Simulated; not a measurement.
Scan of the k-point mesh.
- system: Fe (Pm-3m, 1 atom in the cell)
- method: DFT, PBE, all-electron LAPW, scalar-relativistic; cutoff 368.98 eV, Fermi–Dirac smearing of 0.03 eV, collinear spins
ΔE is the free energy less its value at the densest setting, 25×25×25.
Dashed lines or grey bands mark the tolerance: 1 meV/atom and 0.02 μB per cell.
On logarithmic panels, open markers lie below the reference value and filled ones above.
Values: 5×5×5, 9×9×9, 14×14×14 and 25×25×25.

**How do the results converge (to 1 meV/atom and 0.02 μB per cell)?**

The free energy at the last setting but one, 14×14×14, is still more than 1 meV/atom from the densest setting's value, so the scan doesn't show it converged. It is off by 9.9 meV/atom at 5×5×5, 13 meV/atom at 9×9×9 and 3.6 meV/atom at 14×14×14. The absolute moment ∫|m| at the last setting but one, 14×14×14, is still more than 0.02 μB per cell from the densest setting's value, so the scan doesn't show it converged. It is off by 0.61 μB per cell at 5×5×5, 0.047 μB per cell at 9×9×9 and 0.055 μB per cell at 14×14×14.

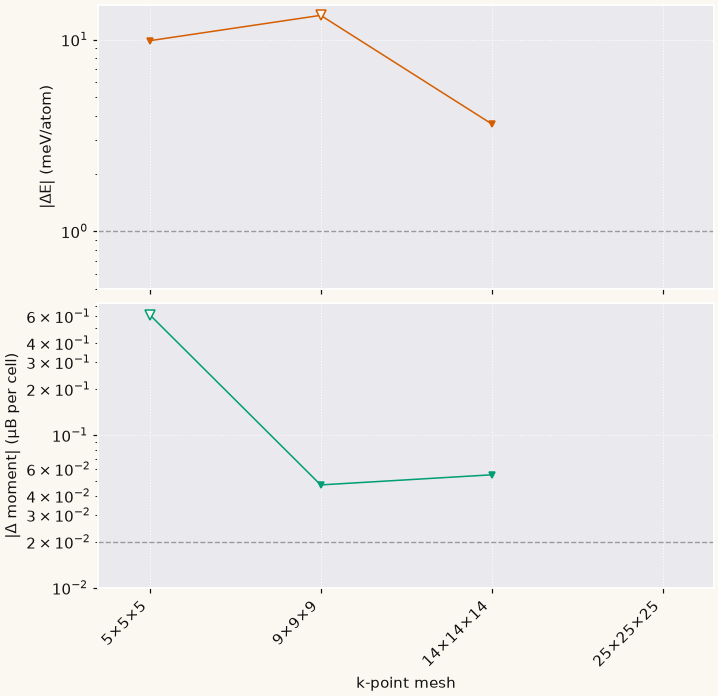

Time and hardware: 4 timed runs behind this needed 3.9 to 50 s of wall time each, on one thread (processor not recorded). The program was a development build.
